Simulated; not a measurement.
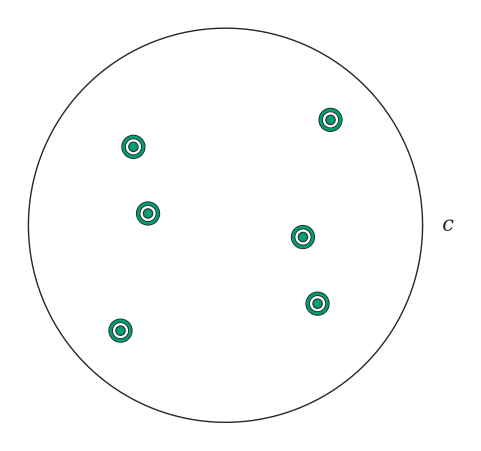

Stereographic projection: filled dots lie in the upper hemisphere, open rings in the lower. The a axis points at the viewer. The poles are all faces of one general form. Computed from the symmetry operations of a computed or model structure of composition AgBiSe2, which need not be its known form.

Name the crystal class.

Answer. -3m (D3d), order 12, trigonal system: one threefold axis, three twofold axes, three mirror planes, an inversion centre.

Can such a crystal be piezoelectric, pyroelectric or chiral?

Answer. It is centrosymmetric, so neither piezoelectric nor pyroelectric; it is not chiral.

The r2SCAN single point behind this (4 atoms in its input) needed 6.7 s of wall time on 4 threads of Arm Neoverse V1. The host was shared, and the program was a development build.
